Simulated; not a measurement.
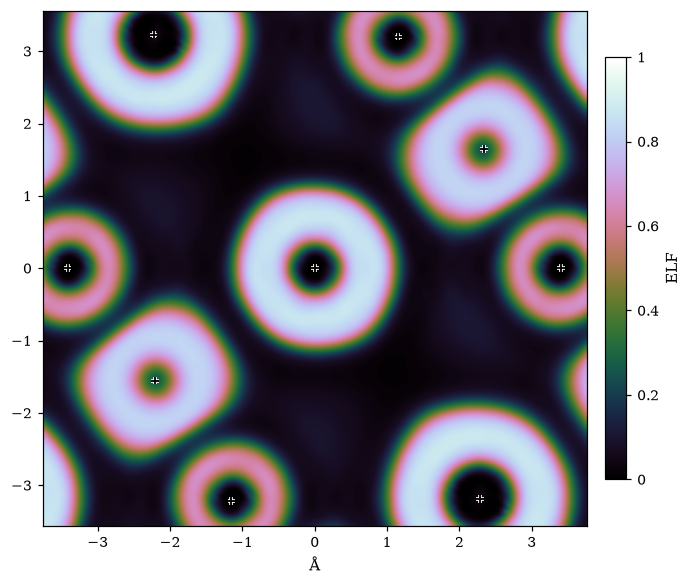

The electron localisation function on a plane through atoms (crosses mark nuclei in the plane).

Computed with an electronic-structure code, DFT PBEsol, scalar-relativistic, plane waves, PAW.

Candidates:
A. ScGa₇N₈, a = 6.45 Å, b = 6.45 Å, c = 5.21 Å, α = 90.00°, β = 90.00°, γ = 120.00°. Space group P3m1; a generated structure, not necessarily the stable one.
B. BaSrTi₂O₆, a = 6.82 Å, b = 6.82 Å, c = 6.82 Å, α = 108.76°, β = 109.78°, γ = 109.87°. Space group Amm2; a generated structure, not necessarily the stable one; computed without spin polarisation.
C. Al₇GaN₈, a = 6.24 Å, b = 6.24 Å, c = 5.01 Å, α = 90.00°, β = 90.00°, γ = 120.00°. Space group P3m1; a generated structure, not necessarily the stable one.

### Which system is this?

Candidate B: BaSrTi₂O₆ on the (101̄) plane of the calculation cell, which holds Sr, Ba, Ti and O. Sr–O (2.70 Å): the ELF is about 0.05 at the midpoint (a largely ionic contact). Ti–O (1.97 Å): the ELF peaks at about 0.80 in the valence shell of O, 0.6 Å from its nucleus, and is about 0.20 at the midpoint: no shared electron pair shows on this line.

Run times: 3 timed runs behind this (inputs of 16 to 20 atoms) took 9 s to 2 min of wall time each, on 4 threads of AMD EPYC (Zen 3) or Intel Xeon at 2.7 GHz. Among them: PBEsol cell relaxation, 2 min. The hosts were shared, so the times are rough. The program was a development build.
